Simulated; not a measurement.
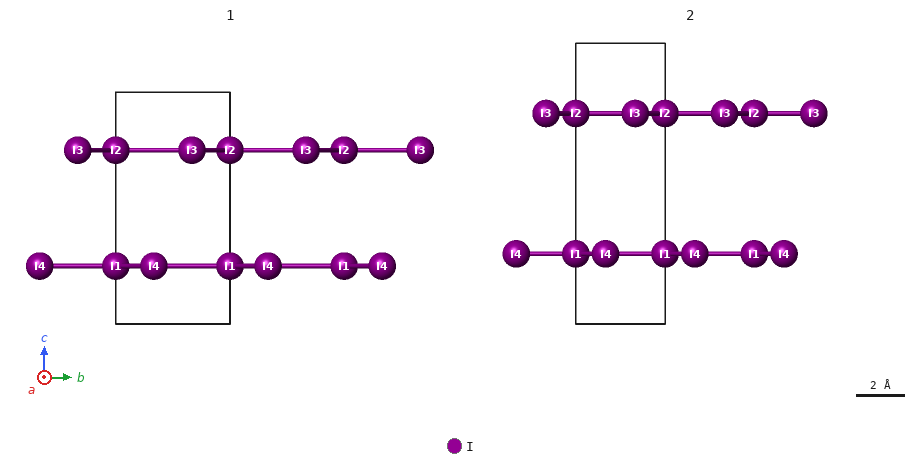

Two geometries of a crystal of I (built on the graphite_194 type) (coarse preliminary run), drawn at one scale. One is the start of a relaxation, the other its converged end. A ball-and-stick model of the cell of the calculation, repeated 1 × 2 × 1 with one cell outlined, seen along the a axis.

All numbers below come from an electronic-structure code, DFT PBE, scalar-relativistic, plane waves, PAW. (plane-wave cutoff 420 eV; k-point mesh 6 × 6 × 2; occupations gaussian; smearing width 0.1 eV; no spin polarisation; cell and atoms relaxed; force threshold 0.04 eV/Å; at most 70 steps)

> Which geometry has the lower energy?

Structure 1 is the relaxed one. Case: graphite type (P6_3/mmc, No. 194). The atoms keep their places relative to the cell (all moves are under 0.005 Å). Cell: a = b 4.343 → 5.556 Å (+27.9 %), c 11.828 → 9.766 Å (−17.4 %). Volume +35.1 %. Some distances before and after: I1–I4 2.507 → 3.208 Å. The space group stays P6_3/mmc (No. 194). Over 12 accepted moves (14 points after the start) the energy falls by 9.860 eV per cell of the calculation. All forces vanish by symmetry, so only the cell relaxes. The pressure goes from 29.90 to −0.03 GPa. The SCF was repeated twice at an unchanged geometry on a basis and grid sized afresh for the cell, which shifted the energy by 0.258 eV per cell of the calculation at most. The run took roughly 50 core-seconds on a shared host.
